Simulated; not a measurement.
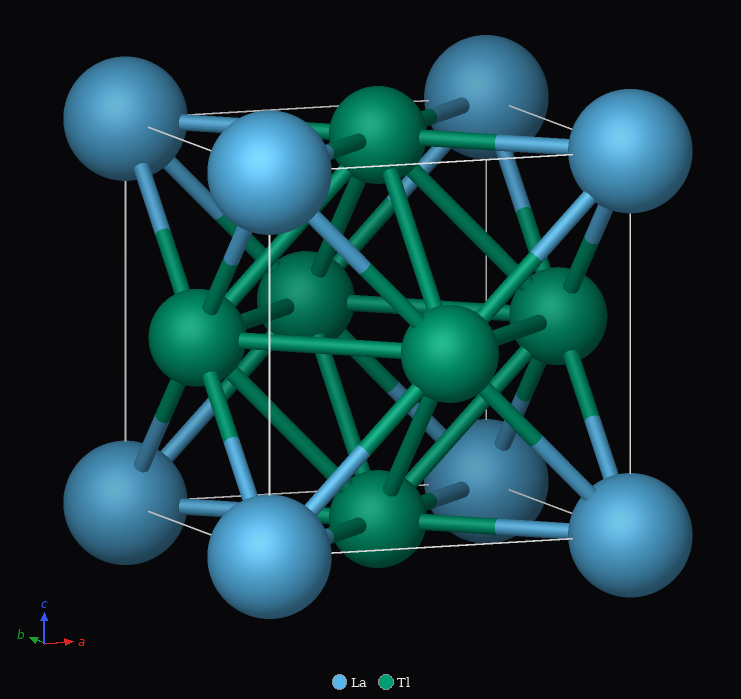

The crystal in a ball-and-stick representation, seen slightly off an axis. The lines enclose the conventional unit cell; boundary atoms appear with their images.

Bond cut-offs: La–Tl up to 3.75 Å, Tl–Tl up to 3.54 Å (cut-off distances).

### Work out the formula from the picture.

LaTl₃. The cell holds 1 La, 3 Tl, counting shared atoms by their share.

### Which of the Bravais lattices applies?

Primitive cubic.

### Which of the 230 space groups is it?

Pm-3m (No. 221), with La on 1a and Tl on 3c.

### What structure family is shown?

Cu₃Au (L1₂) type.

### Does the bonding give isolated units, chains, sheets or a framework?

The bonds build a three-dimensional framework.

The structure was taken from a structure type known for this compound. Earlier steps of the study may have refined or changed the cell and positions. It was run through an electronic-structure code as a DFT input.

At this level of theory the cell isn't at rest (compressed, at 5 GPa), so its distances can differ from those at equilibrium, the more so the softer the solid.

Time and hardware: the PBE single point with spin-orbit coupling behind this (4 atoms in its input) took 2.8 min on 8 threads of Arm Neoverse V1, with a peak memory of 1.9 GiB. The host was shared, and the program was a development build.
